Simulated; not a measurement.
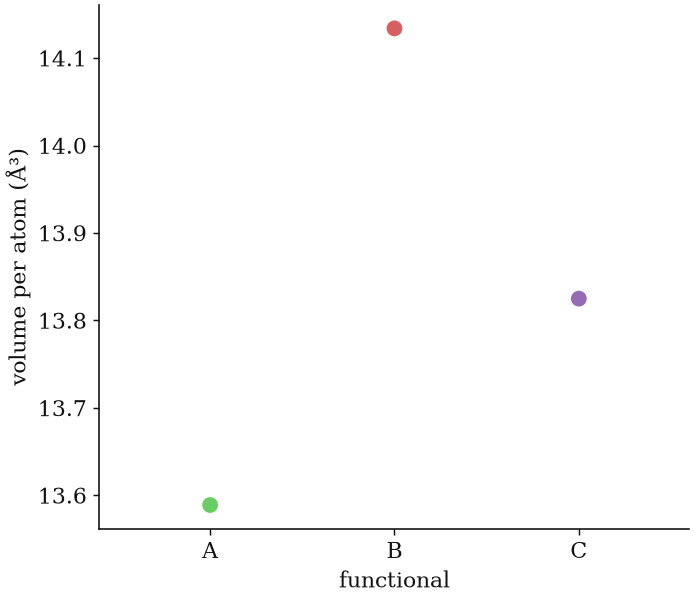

The plot gives the computed volume per atom by functional for Ba₂HfTiO₆. The labels are replaced by letters. In alphabetical order the cases are: PBE; PBEsol; r2SCAN.

Method: relaxed lattice of one prototype by several density functionals, zero stress, symmetry kept, spin-unpolarised plane waves.

- prototype: tetragonal perovskite B host
- atoms in cell: 10
- periodic directions: 3

Question: Which letter stands for which functional?

Answer: A: PBEsol (13.6 Å³); B: PBE (14.1 Å³); C: r2SCAN (13.8 Å³).

Cost: 3 timed runs behind this (inputs of 10 atoms) took 87 s to 1.9 min of wall time each, on 4 threads of AMD EPYC 7R43 (Zen 3). The machines were shared, so the times are rough. The program was a development build.
